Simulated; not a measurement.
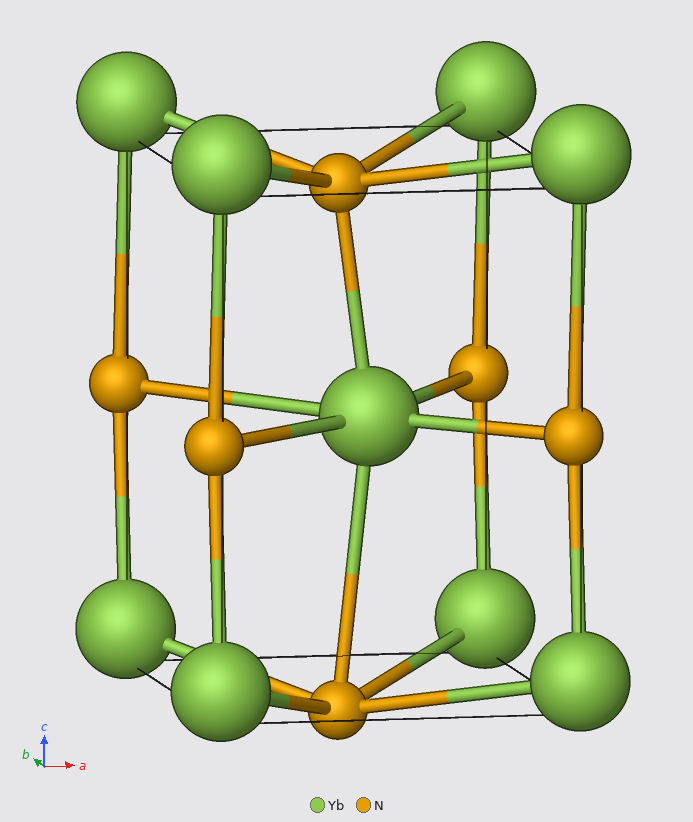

We look at a ball-and-stick model of the crystal slightly off an axis. The lines enclose the simulation cell; boundary atoms appear with their images.

```xyz
4
Lattice="-2.3848 -0.0334 2.4271 2.3991 -0.0116 2.4413 0.0217 4.8812 -0.0450" Properties=species:S:1:pos:R:3 pbc="T T T"
Yb    0.0026    0.2659    4.8168
Yb   -0.1079    2.4988    2.4511
N    -2.2591    2.5256    2.4465
N     0.1206    4.6656    2.2492
```

Computed with DFT, PAW plane waves, PBE+U. Settings: an energy cutoff of 420 eV, 5×5×4 k-mesh, cold smearing of 0.0059 eV, U_eff = 4.15 eV on Yb f, collinear spins.

Q: What does the calculation find for the magnetism?

A: In the lowest state found: antiferromagnetic (within this cell). Site moments: 1 Yb +0.9 μB and 1 Yb −0.9 μB. The net spin moment of the whole cell is 0.0 μB.

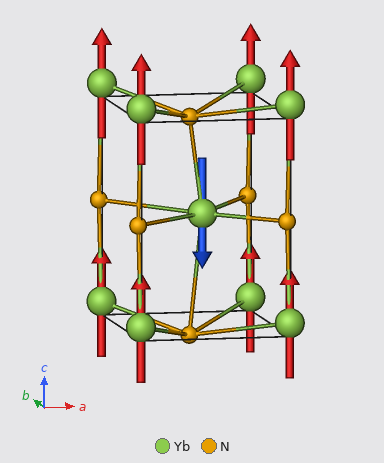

Arrows are the site magnetic moments above 0.25 μB (those induced on non-metal atoms are left out); longer means larger, and red and blue are up and down (without spin-orbit coupling the axis itself is arbitrary).

Note that this is a known structure type with the cell strained and the atoms shaken on purpose, and that it hasn't been relaxed. The program was used for an electronic-structure calculation on it.

At this level of theory the cell isn't at rest (force components up to 3.2 eV/Å), so its distances can differ from those at equilibrium, the more so the softer the solid, and its magnetic state may change on relaxation.

Cost: the run behind this (4 atoms in its input) needed 2 min on one thread (processor not recorded). The program was a development build.
